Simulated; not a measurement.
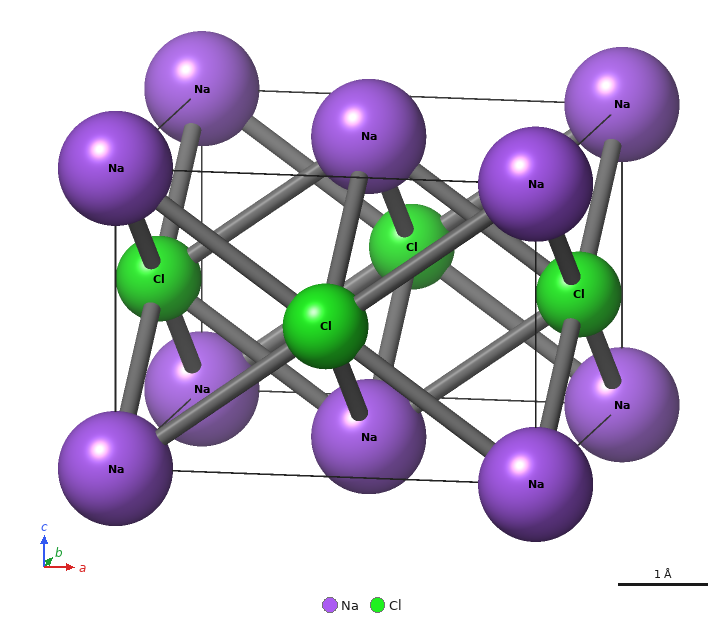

Structure drawing (ball-and-stick), viewed slightly off an axis. The parallelepiped is the conventional unit cell.

NaCl, space group Cmmm (No. 65), a = 4.852 Å, b = 4.933 Å, c = 3.460 Å, α = 90.00°, β = 90.00°, γ = 90.00°. The initial geometry was a structure type filled with these elements by a generator (whether the compound takes this form wasn't checked). The cell was then strained or its atoms displaced on purpose. It was run through an electronic-structure code as a DFT input.

This one geometry was computed with an electronic-structure code (DFT, plane waves, PAW) at three levels of theory: PBE, HSE06 and r2SCAN. It was relaxed with r2SCAN and then strained.

### How does the band gap change with the level of theory?

PBE: a gap of 4.11 eV, indirect; r2SCAN: a gap of 4.92 eV, indirect; HSE06: a gap of 5.43 eV, indirect.

### Collect the results in a table.

| level | cutoff (eV) | k-mesh of the run's cell | gap (eV) | pressure (GPa) |
| --- | --- | --- | --- | --- |
| PBE | 420 | 8×8×8 | 4.11 | 1.2 |
| HSE06 | 420 | 6×6×6 | 5.43 | 0.6 |
| r2SCAN | 500 | 8×8×8 | 4.92 | 0.0 |

Gaps are taken on the k-mesh, the band path or extra points of each run.

Wall times with 2 atoms in the input: PBE single point, 3.2 s; r2SCAN single point, 7.8 s; HSE06 single point, 78 s. They ran on 4 threads (processor not recorded). Launch command: `dft run input.yaml --threads 4 --pin off --max-ram 3686MiB --backend cpu --events-out ev --progress --plain --runs-dir out`. This isn't a like-for-like benchmark. The program was a development build.
